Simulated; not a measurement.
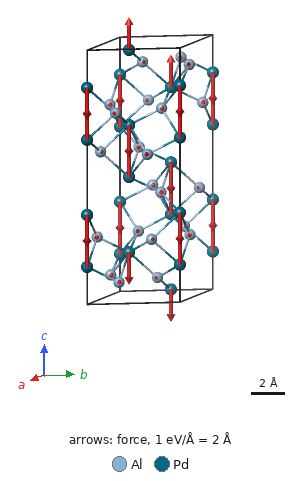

Starting geometry of solid Al3Pd2 (built on the corundum_167 type) (coarse preliminary run) with the computed forces as red arrows. The picture is a ball-and-stick view of the conventional cell (3 times the calculation's cell), seen slightly off an axis. Lengths and directions refer to the drawn axes.

Case: corundum type (R-3c, No. 167).

The calculation used DFT PBE, scalar-relativistic, plane waves, PAW.

Input file:
```yaml
crystal:
  lattice:
    - [2.9419146366, 1.6985152073, 5.3547264277]
    - [-2.9419146366, 1.6985152073, 5.3547264277]
    - [0.0, -3.3970304148, 5.3547264277]
  atoms:
    - { symbol: Al, position: [0.05625, 0.44375, 0.75] }
    - { symbol: Al, position: [0.75, 0.05625, 0.44375] }
    - { symbol: Al, position: [0.44375, 0.75, 0.05625] }
    - { symbol: Al, position: [0.94375, 0.55625, 0.25] }
    - { symbol: Al, position: [0.25, 0.94375, 0.55625] }
    - { symbol: Al, position: [0.55625, 0.25, 0.94375] }
    - { symbol: Pd, position: [0.85218, 0.85218, 0.85218] }
    - { symbol: Pd, position: [0.64782, 0.64782, 0.64782] }
    - { symbol: Pd, position: [0.14782, 0.14782, 0.14782] }
    - { symbol: Pd, position: [0.35218, 0.35218, 0.35218] }
basis:
  ecutwfc: 420
kpoints:
  mp_grid: { grid: [6, 6, 6] }
hamiltonian:
  xc: pbe
scf:
  occupations: { method: gaussian, width: 0.1 }
  lower_state_search: "off"
output:
  forces: true
  stress: true
  eigenvalues: true
relax:
  adjacent_minimum: "off"
  f_tol: 0.04
  max_steps: 70
  cell: { stress_tol: 0.4 }
```

Launched with:
```bash
dft run input.yaml --threads 1 --pin off --max-ram 2560MiB --backend cpu --events-out ev --progress --plain --runs-dir out
```

**Is this structure relaxed? If not, where do the atoms go?**

It isn't relaxed: the largest force vector, on Pd atoms, is 1.03 eV/Å. The final displacements follow the starting forces only in part (cosine between the two patterns 0.61). The largest moves relative to the cell, 0.56 Å, are those of Pd7, Pd8, Pd9 and Pd10. Pd9 goes along +c. By element the largest moves are Pd 0.56 Å, Al 0.45 Å. The volume changes by +6.1 %, with a = b 5.884 → 5.460 Å (−7.2 %), c 16.064 → 19.796 Å (+23.2 %). Near-neighbour distances that change, for instance: Pd7–Pd8 3.283 → 2.918 Å, Al1–Pd10 2.293 → 2.497 Å, Al1–Pd7 2.437 → 2.579 Å. Bond angles that change, for instance: Pd7–Al4–Pd8 120.4° → 152.1°, Al1–Pd9–Al2 101.2° → 71.6°, Al1–Pd9–Al4 86.4° → 102.6°. The space group stays R-3c (No. 167). Over 10 accepted moves (12 points after the start) the energy falls by 413 meV per atom. The largest force component goes from 1 to 0.0086 eV/Å. The pressure goes from 25.43 to 0.08 GPa. The SCF was repeated twice at an unchanged geometry on a basis and grid sized afresh for the cell, which shifted the energy by 12.6 meV per atom at most. Cost: 3.7 min on 1 thread of Arm Neoverse V1 (shared host), peak memory 0.57 GiB.
